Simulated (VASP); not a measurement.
```cif
data_structure
_symmetry_space_group_name_H-M 'P 1'
_symmetry_Int_Tables_number 1
_cell_length_a 3.8543
_cell_length_b 3.8543
_cell_length_c 9.6299
_cell_angle_alpha 90.000
_cell_angle_beta 90.000
_cell_angle_gamma 120.000
_cell_volume 123.89
loop_
_atom_site_label
_atom_site_type_symbol
_atom_site_fract_x
_atom_site_fract_y
_atom_site_fract_z
_atom_site_occupancy
Ga1 Ga 0.00000 0.00000 0.99922 1
Ga2 Ga 0.33333 0.66667 0.66588 1
Ga3 Ga 0.66667 0.33333 0.33255 1
P1 P 0.00000 0.00000 0.75078 1
P2 P 0.33333 0.66667 0.41745 1
P3 P 0.66667 0.33333 0.08412 1
```

Space group R3m; started from the zincblende prototype, which need not be the ambient phase; changed on purpose from its base cell (shear 111 strain +2.0%).

These are results of DFT, r2SCAN, plane waves, PAW (VASP), not measurements.

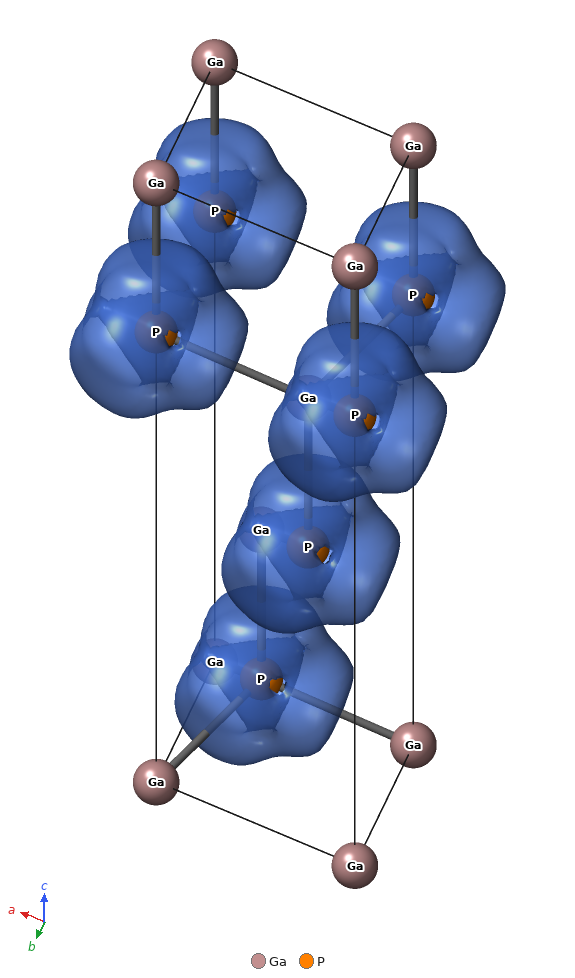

GaP. Isosurface of the electron localisation function at 0.7 (blue), seen at an oblique angle. Core shells and regions of very low density are left out. Sticks mark near contacts.

Core electrons are frozen (PAW), and the valence fields are smoothed inside the atomic spheres.

Describe the localisation domains.

Answer. At this value the surface marks out three regions on P in which the atom's valence shell and bonds are merged, counted in one cell of 6 atoms. Any copies at cell faces, edges or corners count once. Profiles from the grid: Ga–P (2.37 Å): the ELF peaks at about 0.90 in the valence shell of P, 0.9 Å from its nucleus, and is about 0.80 at the midpoint.

Timing: the r2SCAN single point behind this (2 atoms in its input) needed 3 min of wall time on one MPI rank of Intel Xeon Platinum 8488C. Command: `mpirun -np 1 vasp_std`. The host was shared, so the time is rough.
